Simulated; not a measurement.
## Geometry relaxation, with input and output: In (part 2 of 2)

In (2 atoms in the cell); DFT, PBE, PAW with the program's default frozen-core files, scalar-relativistic, no spin polarisation; cutoff 420 eV, 12×12×12 k-mesh, Fermi–Dirac smearing of 0.08 eV. The structure was built on a prototype by a generator; it need not be a known phase. Its volume is 0.80 times that of the source entry. It belongs to a series of runs on one base structure; here: diamond relaxed under pressure, PAW files.

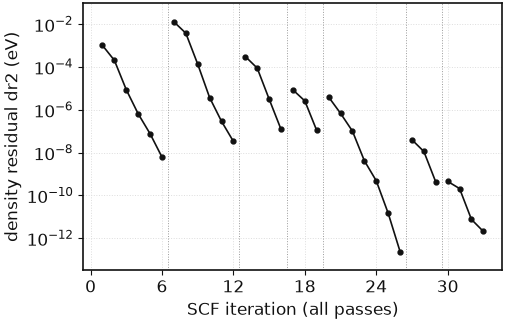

Figure 1. Convergence of the self-consistent field: density residual dr2 against the SCF iteration. The dotted lines part the SCF passes of the relaxation: geometry steps, rejected trials and re-solves on a re-selected basis. The 7 passes take 3 to 7 iterations each, 33 in all.

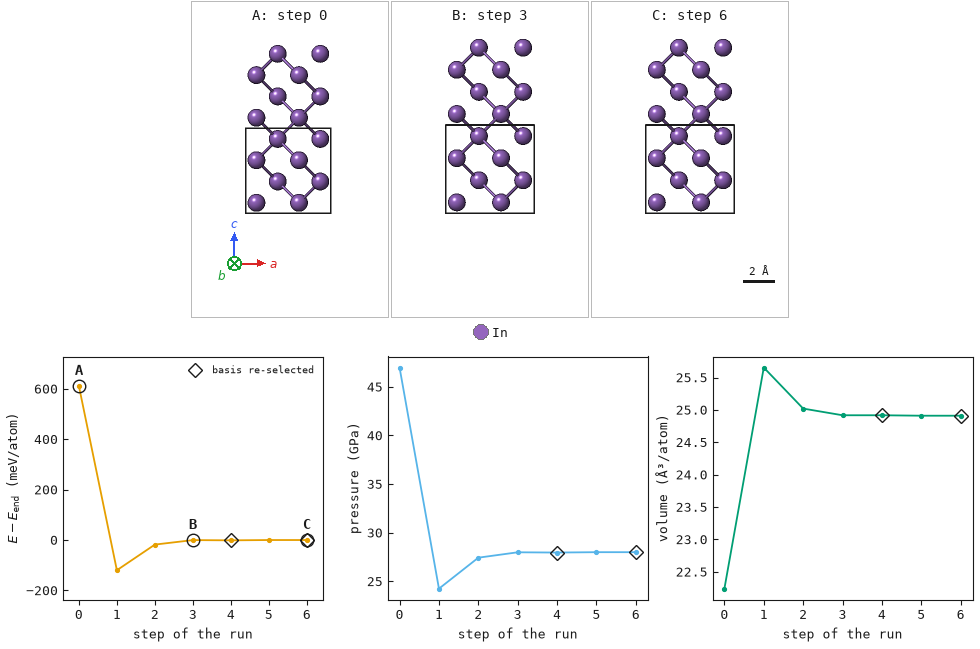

Figure 2. Frames of the relaxation (ball-and-stick view of the cell 4 times as large as that of the calculation, set on its symmetry axes, repeated 1 × 1 × 2, along the b axis) above the curves, on which the letters mark them (the first geometry is step 0 here and step 1 in the log).

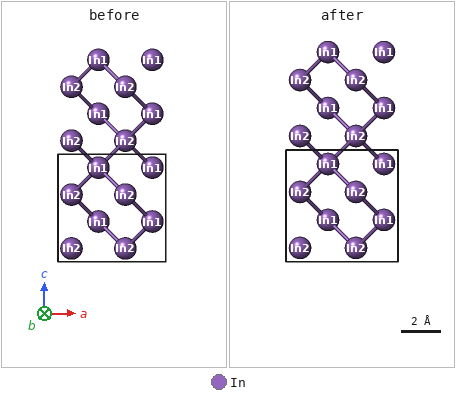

Figure 3. Before (left) and after (right) the relaxation, at one scale (ball-and-stick view of the cell 4 times as large as that of the calculation, set on its symmetry axes, repeated 1 × 1 × 2, along the b axis). The atoms keep their places relative to the cell (all moves are under 0.005 Å). The drawn cell changes as follows: a = b = c 5.624 → 5.841 Å (+3.9 %); the volume changes by +12.0 %. Distances before and after: In1–In2 2.435 → 2.529 Å. The space group stays Fd-3m (No. 227). Over 4 geometry steps the energy falls by 611 meV per atom. All forces vanish by symmetry, so only the cell relaxes. The pressure goes from 46.98 to 28.00 GPa. The energy change given includes the shifts at the re-selections in mid-walk, which come without any move. A last SCF at the same geometry on a re-selected plane-wave basis shifts the energy by +0.0 meV per atom. (Atoms are counted from 1 in the order of the input.)

```
basis re-selected at this cell: Δ(F+E_penalty+E_count) = +4.256e-6 eV, ΔP = +0.000 GPa vs the last step (what re-selecting the basis moved, of the pressure what is left beyond the Pulay correction that the steps carried, after the strain that the cell walked since its last selection, with what the two solves' SCF thresholds leave and, on support functions, any second-order correction that the steps lacked; it is no measure of the basis error at this ecutwfc). This SCF's stress stands 2.98e-4 GPa from its target on what of the cell is left free (relax.cell.stress_tol is 3.00e-2 GPa) and its largest allowed force component is 5.55e-17 eV/Å (relax.f_tol is 5.00e-3 eV/Å): within both
SCF converged after 4 iterations
Free energy (F): -11193.518696 eV
Harris-Foulkes:  -11193.518696 eV  (|F-HF|=5.46e-12)
Internal energy: -11193.493656 eV  (E = F + TS)
E sigma→0 (E₀):  -11193.506176 eV
Entropy (-TS):   -0.025041 eV (-12.520 meV/atom)
Fermi energy:    10.438367 eV
--- Per-component energies (eV) ---
  E_band       = -49.298705
  E_kinetic    = 493.080075
  E_local      = -2396.930673  (includes V_loc(G=0)·N_el)
  E_nonlocal   = 731.788665
  E_hartree    = 963.626289
  E_xc         = -435.787844
  E_vxc        = -205.253790  (∫ρ·V_xc dr)
  E_paw        = -8304.973304  (= ΣΔE_a)
  E_vpaw       = -599.235563  (= ΣTr[D̂ρ^β])
  E_aug_tail   = 0.000050  (compensation charges beyond the density's cutoff)
  E_ewald      = -2244.296914
  E_smearing   = -0.025041  (= −TS)
  E_closure    = 0.000000  (closes the sum)
  Σ components = -11193.518696   (vs F -11193.518696, Δ=0.00e0)
--- Forces (eV/Å), atoms counted from 1 ---
  atom   1  In    -0.00000000    -0.00000000    -0.00000000
  atom   2  In     0.00000000     0.00000000    -0.00000000
  max |Σ_I F_I| component: 5.55e-17 eV/Å
--- Stress (GPa, compression-positive) ---
       28.000298      -0.000000      -0.000000
       -0.000000      28.000298       0.000000
       -0.000000       0.000000      28.000298
  P = ⅓ Tr σ = 28.0003 GPa (280.003 kbar)
--- Band table (eV; the first three rows and the last of 72) ---
  k-point 0: bands = ["-5.0233", "-5.0233", "-5.0233", "-4.9095", "-4.9095", "-3.9154", "-3.9154", "-3.9154", "-3.6988", "-3.6988", "0.3239", "14.1623", "14.1623", "14.1623", "15.5834", "15.5834", "15.5834"]
  k-point 1: bands = ["-5.0499", "-5.0499", "-5.0200", "-4.8736", "-4.8736", "-3.9285", "-3.9285", "-3.9261", "-3.6897", "-3.6897", "0.4249", "12.7933", "13.8163", "13.8163", "15.6528", "15.9661", "15.9661"]
  k-point 2: bands = ["-5.0876", "-5.0876", "-5.0112", "-4.8124", "-4.8124", "-3.9559", "-3.9559", "-3.9554", "-3.6714", "-3.6714", "0.7273", "10.8705", "13.2392", "13.2392", "15.3703", "16.5597", "16.5597"]
  k-point 71: bands = ["-5.2400", "-5.2400", "-4.6553", "-4.6553", "-4.3743", "-4.3743", "-4.2010", "-4.2010", "-3.5016", "-3.5016", "5.2374", "5.2374", "8.4708", "8.4708", "17.2101", "17.2101", "17.9095"]
--- Relaxed structure (5 steps of the walk, 5 accepted, 2 SCFs on fresh bases) ---
  F+E_penalty+E_count = -11193.51869630 eV   max|allowed force component| = 5.551e-17 eV/Å   (the final SCF, on the basis selected at the relaxed cell)
  cell:  # Å, volume = 49.8203 Å³
    - [-3.3060207940778434e-33, 2.920511295214144, 2.920511295214144]
    - [2.920511295214144, -1.9812238419314704e-33, 2.920511295214144]
    - [2.920511295214144, 2.920511295214144, 1.5286116098686774e-34]
  atoms:
    - { symbol: In, position: [-0.125, -0.125, -0.125] }
    - { symbol: In, position: [0.125, 0.125, 0.125] }
```

**Trajectory as extended XYZ (Å, eV, eV/Å), 7 frames, from step=1 to step=7**
```
2
Lattice="0.0000 2.8122 2.8122 2.8122 0.0000 2.8122 2.8122 2.8122 0.0000" Properties=species:S:1:pos:R:3:forces:R:3 step=1 energy=-11192.29611 pressure_GPa=46.98
In   -0.7030   -0.7030   -0.7030    0.0000   0.0000   0.0000
In    0.7030    0.7030    0.7030    0.0000   0.0000   0.0000
2
Lattice="0.0000 2.9493 2.9493 2.9493 0.0000 2.9493 2.9493 2.9493 0.0000" Properties=species:S:1:pos:R:3:forces:R:3 step=2 energy=-11193.75838 pressure_GPa=24.25
In   -0.7373   -0.7373   -0.7373    0.0000   0.0000   0.0000
In    0.7373    0.7373    0.7373    0.0000   0.0000   0.0000
2
Lattice="0.0000 2.9248 2.9248 2.9248 0.0000 2.9248 2.9248 2.9248 0.0000" Properties=species:S:1:pos:R:3:forces:R:3 step=3 energy=-11193.55480 pressure_GPa=27.43
In   -0.7312   -0.7312   -0.7312    0.0000   0.0000   0.0000
In    0.7312    0.7312    0.7312    0.0000   0.0000   0.0000
2
Lattice="0.0000 2.9208 2.9208 2.9208 0.0000 2.9208 2.9208 2.9208 0.0000" Properties=species:S:1:pos:R:3:forces:R:3 step=4 energy=-11193.51922 pressure_GPa=27.99
In   -0.7302   -0.7302   -0.7302    0.0000   0.0000   0.0000
In    0.7302    0.7302    0.7302    0.0000   0.0000   0.0000
2
Lattice="0.0000 2.9208 2.9208 2.9208 0.0000 2.9208 2.9208 2.9208 0.0000" Properties=species:S:1:pos:R:3:forces:R:3 step=5 energy=-11193.52110 pressure_GPa=27.96
In   -0.7302   -0.7302   -0.7302    0.0000   0.0000   0.0000
In    0.7302    0.7302    0.7302    0.0000   0.0000   0.0000
2
Lattice="0.0000 2.9205 2.9205 2.9205 0.0000 2.9205 2.9205 2.9205 0.0000" Properties=species:S:1:pos:R:3:forces:R:3 step=6 energy=-11193.51870 pressure_GPa=28.00
In   -0.7301   -0.7301   -0.7301    0.0000   0.0000   0.0000
In    0.7301    0.7301    0.7301    0.0000   0.0000   0.0000
2
Lattice="0.0000 2.9205 2.9205 2.9205 0.0000 2.9205 2.9205 2.9205 0.0000" Properties=species:S:1:pos:R:3:forces:R:3 step=7 energy=-11193.51870 pressure_GPa=28.00
In   -0.7301   -0.7301   -0.7301    0.0000   0.0000   0.0000
In    0.7301    0.7301    0.7301    0.0000   0.0000   0.0000
```

This output came from the following input.

**The input**
```yaml
crystal:
  lattice:
    - [0.0, 2.8121845836, 2.8121845836]
    - [2.8121845836, 0.0, 2.8121845836]
    - [2.8121845836, 2.8121845836, 0.0]
  atoms:
    - { symbol: In, position: [-0.125, -0.125, -0.125] }
    - { symbol: In, position: [0.125, 0.125, 0.125] }
kpoints:
  mp_grid: { grid: [12, 12, 12] }
scf:
  occupations: { method: fermi_dirac, width: 0.08 }
hamiltonian:
  xc: pbe
  pseudopotentials: { kind: paw }
output:
  forces: true
  stress: true
  eigenvalues: true
relax:
  f_tol: 0.005
  max_steps: 40
  cell: { p_target: 28.0, stress_tol: 0.03 }
```

Command:
```bash
dft run input.yaml --threads 1 --pin off --max-ram 3584MiB --backend cpu --events-out ev --progress --plain --runs-dir out
```

**Results in brief**

- outcome: converged
- space group (tolerance 0.01 Å): Fd-3m (227)
- electrons treated: 26
- free energy: −11193.5187 eV
- Fermi energy: 10.438 eV
- pressure: 28.00 GPa
- final volume: 49.82 Å³
- largest force (length of the vector) at the end: under 0.001 eV/Å
- final cell: a = 4.130 Å, b = 4.130 Å, c = 4.130 Å, α = 60.00°, β = 60.00°, γ = 60.00°
- hardware: 1 thread of Intel Xeon (Granite Rapids), 64 GiB of memory available, shared host
- wall time: 11 s
- peak memory: 0.42 GiB

**Remarks**

The cell was relaxed to the target pressure of the input; what is minimised is then the enthalpy E + pV.
